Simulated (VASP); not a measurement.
The VASP input:

POSCAR:
```
Cu
1.0
   -1.4426151253      1.4426151253      1.4426151253
    1.4426151253     -1.4426151253      1.4426151253
    1.4426151253      1.4426151253     -1.4426151253
Cu
1
Direct
    0.0000000000      0.0000000000      0.0000000000
```

INCAR.step1:
```
PREC = Accurate ; ENCUT = 520
EDIFF = 1E-7 ; ISMEAR = -1
SIGMA = 0.08 ; LREAL = False
LASPH = True ; NELM = 100
ALGO = Normal ; ISIF = 2
LWAVE = False ; LCHARG = True
LMAXMIX = 4 ; GGA = PE
NBANDS = 12
```

KPOINTS.step1:
```
Automatic mesh
0
Gamma
  16 16 16
```

INCAR.step2:
```
PREC = Accurate ; ENCUT = 520
EDIFF = 1E-7 ; ISMEAR = -5
SIGMA = 0.08 ; LREAL = False
LASPH = True ; NELM = 100
ALGO = Normal ; ISIF = 2
LWAVE = False ; LCHARG = False
LMAXMIX = 4 ; GGA = PE
LORBIT = 11 ; NEDOS = 1001
ICHARG = 11
```

KPOINTS.step2:
```
Automatic mesh
0
Gamma
  24 24 24
```

System: bcc Cu, space group Im-3m (No. 229), 1 atom in the primitive cell.

Computed with VASP 6.6.1: PBE, VASP PAW PBE potentials, release 64 (Cu), no spin polarisation, no spin-orbit coupling, 16×16×16 k mesh in the self-consistent step, 520 eV cutoff, Fermi-Dirac smearing of 0.08 eV.

Predict the main features of the density of states.

It is a metal. The density of states at the Fermi level is about 0.32 per eV and cell (mean within 0.25 eV). By projected weight, the states within 0.3 eV of the Fermi level are Cu d (61 %) and Cu p (27 %). The tallest peak in the window is at −2.0 eV; by projected weight it is Cu d almost alone (inside the spheres).

The density of states was taken on a 24×24×24 mesh with the tetrahedron method. This isn't the form of Cu at room conditions, which is fcc.

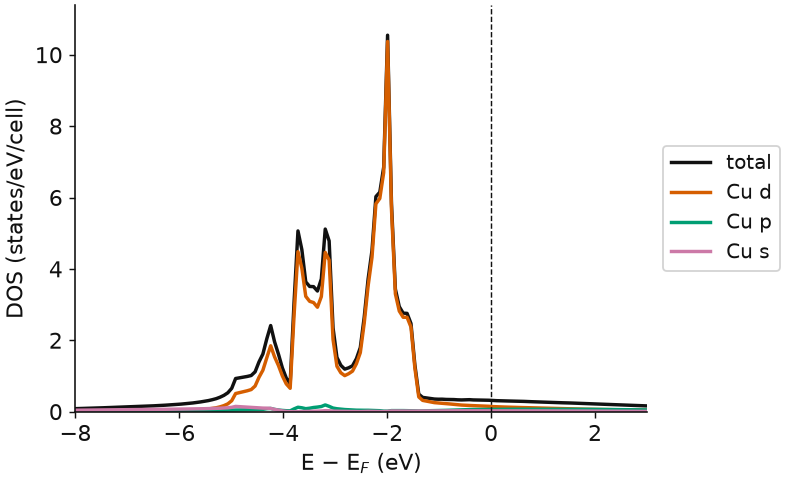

Density of states. Energies are counted from the Fermi level. The partial curves are projected inside the PAW spheres; the rest of the total lies in parts that aren't drawn and between the spheres.

Time and hardware: the VASP run behind this took 21 s on one MPI rank of Intel Xeon 6975P-C (Granite Rapids). Command: `mpirun -np 1 vasp_std > vasp.out`. The host was shared, so the time is rough.
